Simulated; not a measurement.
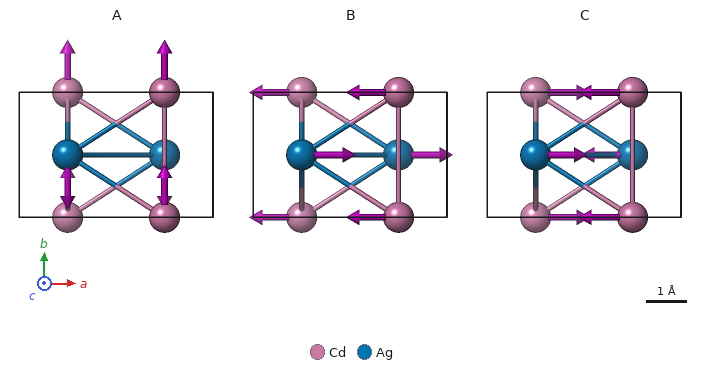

Modes of crystalline CdAg (a generated structure), space group Pmma (No. 51), at the zone centre. The purple arrows are the displacements of the atoms (eigenvector over the root of the mass), of arbitrary overall length and sign. A ball-and-stick model of the cell of the calculation, seen along the c axis.

Method: DFT PBE, scalar-relativistic, plane waves, PAW.

The frequencies depend somewhat on the k-mesh and the smearing.

Give the symmetry species and the selection rules of each.

Answer. A is B₂u, infrared-active by symmetry (100 cm⁻¹). B is B₃u, infrared-active by symmetry (111 cm⁻¹). C is B₂g, Raman-active by symmetry (145 cm⁻¹). The crystal has a centre of inversion, so no mode is both. In a metal the free carriers screen the infrared response.

The PBE phonon run behind this needed 45 min (wall time) on one thread of Arm Neoverse N1, with a peak memory of 2.4 GiB. The host was shared, so the time is rough. The program was a development build.
